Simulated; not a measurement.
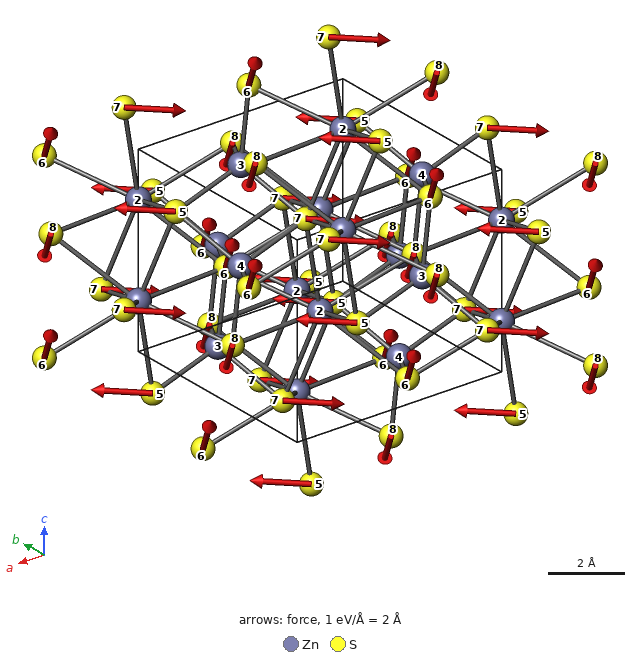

Starting geometry of crystalline ZnS (a generated structure, set up in I4/mcm) with the computed forces as red arrows. Style: ball-and-stick. Shown: the conventional cell (2 times the calculation's cell), from a free direction. Lengths and directions refer to the drawn axes.

The start is a swapped structure.

Theory: DFT, PAW plane waves, r2SCAN.

Input
```yaml
crystal:
  lattice:
    - [-3.418224, 3.418224, 2.983487]
    - [3.418224, -3.418224, 2.983487]
    - [3.418224, 3.418224, -2.983487]
  atoms:
    - { symbol: Zn, position: [0.25, 0.25, 0.0] }
    - { symbol: Zn, position: [0.75, 0.75, 0.0] }
    - { symbol: Zn, position: [0.75, 0.25, 0.5] }
    - { symbol: Zn, position: [0.25, 0.75, 0.5] }
    - { symbol: S, position: [0.679, 0.179, 0.858] }
    - { symbol: S, position: [0.179, 0.321, 0.5] }
    - { symbol: S, position: [0.321, 0.821, 0.142] }
    - { symbol: S, position: [0.821, 0.679, 0.5] }
  symmetry: { tolerance: 0.0003 }
kpoints:
  mp_grid: { grid: [6, 6, 6], shift: [0, 0, 0] }
magnetization:
  spin_polarized: false
scf:
  occupations: { method: methfessel_paxton, width: 0.0302 }
  lower_state_search: "off"
hamiltonian:
  pseudopotentials: { kind: paw }
  xc: r2scan
basis:
  ecutwfc: 500
  fft_grid_basis: typed
relax:
  max_steps: 60
  cell: { p_target: 5.0 }
output:
  forces: true
  stress: true
  eigenvalues: true
  bader: true
  populations: true
  elf: true
  write_potential: true
  volumetric_format: npy
  dos:
    e_range: [-12, 8]
    de: 0.05
    projected: { site_lists: { S: [S], Zn: [Zn] } }
  write_density: true
checkpoint:
  read: saved_state
```

Run as
```bash
dft run input.yaml --threads 2 --pin off --max-ram 3584MiB --backend cpu --events-out ev --progress --plain --runs-dir out
```

> Is this structure relaxed? If not, where do the atoms go?

It isn't relaxed: the largest force vector, on S atoms, is 0.83 eV/Å. The atoms end up moving mostly along the starting forces (cosine between the two patterns 1.00). The energy falls by 14.8 meV per atom in 4 accepted moves (5 points after the start). With the target pressure of 5 GPa, the enthalpy E + pV changes by −66.9 meV per atom. Largest force component: 0.59 eV/Å at the start, 0.005 eV/Å at the end. Pressure: −0.16 GPa at the start and 4.96 GPa at the end. At 1 point the geometry stayed and the basis and grid were re-selected for the new cell (energy shift of 0.4 meV per atom at most each time). The largest moves relative to the cell, 0.12 Å, are those of S5, S6, S7 and S8. S5 goes along [1 1 0]. Zn stays in place. The drawn cell changes as follows: a = b 6.836 → 6.482 Å (−5.2 %), c 5.967 → 6.001 Å (+0.6 %); the volume changes by −9.6 %. Among the contacts that change: Zn1–S5 2.922 → 2.791 Å, Zn3–S5 2.285 → 2.312 Å. The space group stays I4/mcm (No. 140).

Run time: the run behind this (8 atoms in its input) took 1.9 min of wall time on 2 threads of Arm Neoverse V2. The host was shared with other jobs. The program was a development build.
